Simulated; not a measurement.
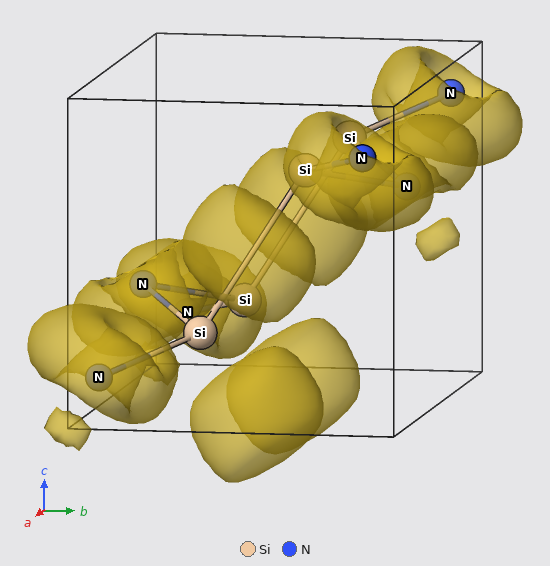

Figure 1: SiN. Isosurface of the electron localisation function at 0.75 (yellow), seen slightly off an axis. Core shells and regions of very low density are left out. Sticks mark near contacts.

Space group Pmna; a structure generated by program, which may or may not match a known phase.

The calculation used DFT PBE, scalar-relativistic, plane waves, PAW.

Q: Where are the electrons localised?

A: The surface consists of two regions between bonded N–N atoms (shared pairs), four regions between bonded Si–Si atoms (shared pairs) and four regions on N in which the atom's valence shell and bonds are merged, counted in one cell of 8 atoms. Regions shared between cells count once.

Values along some short contacts:
N–N (1.48 Å): the ELF peaks at about 0.85 between the atoms: a covalent bond. Si–N (1.79 Å): the ELF peaks at about 0.90 between the atoms, as expected for a shared but strongly polarised pair.

Q: Does the calculation give a band gap?

A: It is gapped, with a Kohn–Sham gap of 0.84 eV on the k-point mesh (the band edges may lie off the mesh, which would make the gap smaller).

Cost: the PBE cell relaxation behind this (8 atoms in its input) took 28 s (wall time) on one thread of AMD EPYC 9R14 (Zen 4), with a peak memory of 0.55 GiB. Command: `dft run input.yaml --threads 1 --pin off --max-ram 2560MiB --backend cpu --events-out ev --progress --plain --runs-dir out`. The host was shared, so the time is rough. The program was a development build.
